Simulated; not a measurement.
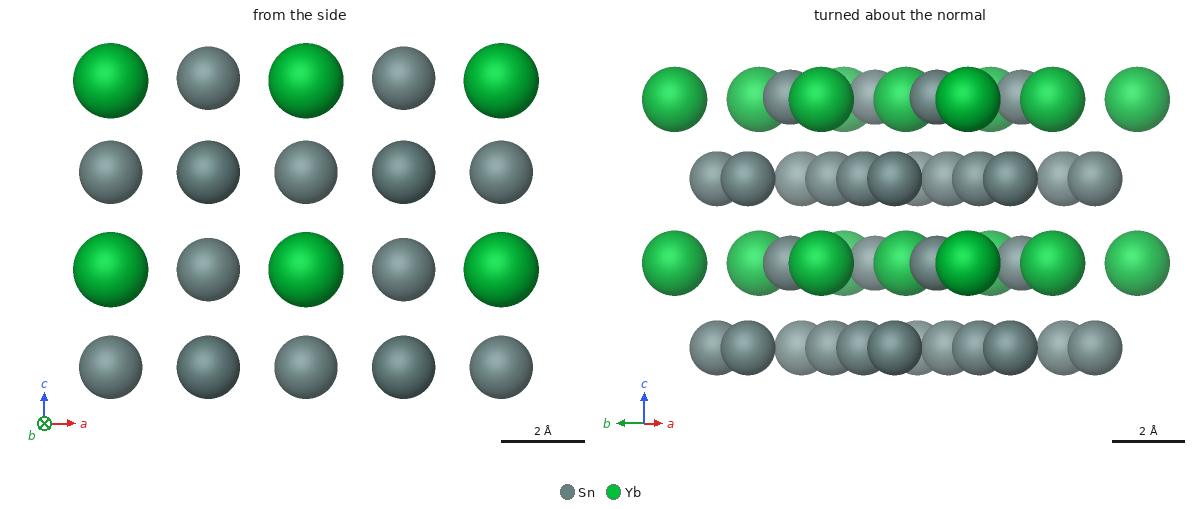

A spheres-only picture of a periodic slab, seen from the side and turned about the normal. The surface normal points up in side views; the vacuum is left out. 2×2 cells are drawn in the plane, with atoms at the edges repeated.

The cell holds 2 Yb, 6 Sn. The slab was cut from bulk YbSn3 (Pm-3m).

Name the terminations.

Answer. The top face ends in Sn and Yb, the bottom face in Sn. The faces differ, so the slab can carry a dipole.

How far apart are the outermost atoms along the normal?

Answer. About 7 Å from the lowest to the highest atom.

What layers make up the slab, from top to bottom?

Answer. Four planes: YbSn / Sn / YbSn / Sn.

Along which plane was the crystal cut?

Answer. (1 0 0).

Method: DFT PBE, scalar-relativistic, plane waves, PAW; plane waves up to 420 eV, k-point mesh 6×6×1, Gaussian smearing of 0.1 eV, no spin polarisation (a spin-restricted run, not always the ground state).

How much energy takes an electron from the Fermi level to the vacuum on each side?

Answer. 3.17 eV at the top and 4.13 eV at the bottom.

Starting structure: a structure type filled with these elements by a generator (whether the compound takes this form wasn't checked); a slab was cut from it. The atoms were relaxed in a fixed cell with the program, DFT PBE, scalar-relativistic, plane waves, PAW, but for four held in place.

Some atoms or directions were held in place while the rest relaxed, and force components of up to 0.7 eV/Å remain.

Timing: the PBE relaxation behind this (8 atoms in its input) took 40 s of wall time on 4 threads of Arm Neoverse V2, with a peak memory of 1.3 GiB. Command: `dft run input.yaml --threads 4 --pin off --max-ram 10240MiB --backend cpu --events-out ev --progress --plain --runs-dir out`. The host was shared, so the time is rough. The program was a development build.
